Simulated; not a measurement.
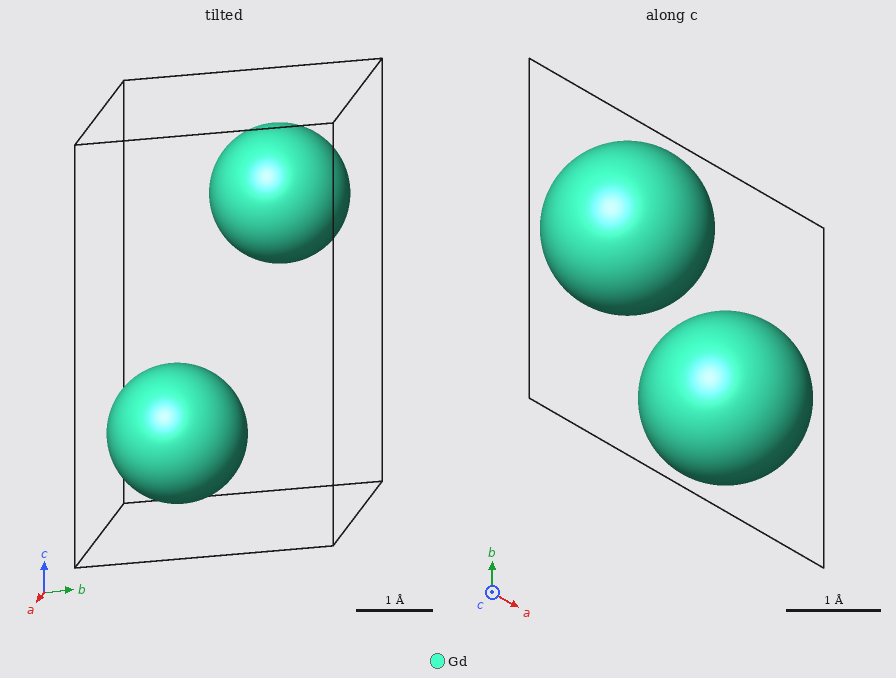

This spheres-only model is shown slightly off an axis and along the c axis. One conventional unit cell is outlined, and atoms on its boundary appear in each equivalent place.

Gd, hexagonal close-packed (Mg type), space group P6_3/mmc (No. 194), a = 3.640 Å, b = 3.640 Å, c = 5.780 Å, α = 90.00°, β = 90.00°, γ = 120.00°. The structure comes from the standard structure of this element. Earlier steps of the study, as a rule a relaxation of our own, may have changed the cell and positions, so they can lie some per cent off the listed ones. It went into a calculation with the program.

This one geometry was computed with an electronic-structure code (DFT, plane waves, PAW) at three levels of theory: LDA+U (U_eff = 6.00 eV on Gd f), LDA+U with spin-orbit coupling (U_eff = 6.00 eV on Gd f) and LDA+U (U_eff = 5.00 eV on Gd f).

**How does the band gap change with the level of theory?**

All levels give a metal.

**Collect the results in a table.**

| level | cutoff (eV) | k-mesh of the run's cell | gap (eV) | pressure (GPa) | absolute moment (μB/atom) |
| --- | --- | --- | --- | --- | --- |
| LDA+U (U_eff = 6.00 eV on Gd f) | 420 | 10×10×6 | metal | -3.7 | 7.75 |
| LDA+U with spin-orbit coupling (U_eff = 6.00 eV on Gd f) | 420 | 10×10×6 | metal | -3.7 | 7.69 |
| LDA+U (U_eff = 5.00 eV on Gd f) | 420 | 10×10×6 | metal | -4.2 | 7.51 |

Gaps are taken on the k-mesh, the band path or extra points of each run.

Wall time of the runs with 2 atoms in the input: LDA+U single point (2 runs), 1.3 to 3.2 s each; LDA+U single point with spin-orbit coupling, 49 s. They ran on 4 threads of AMD EPYC 9R45 (Zen 5) or Intel Xeon 6975P-C (Granite Rapids). Launch command: `dft run input.yaml --threads 4 --pin off --max-ram 9216MiB --backend cpu --events-out ev --progress --plain --runs-dir out`. Each time covers all that its run computed. The hosts were shared, and the program was a development build.
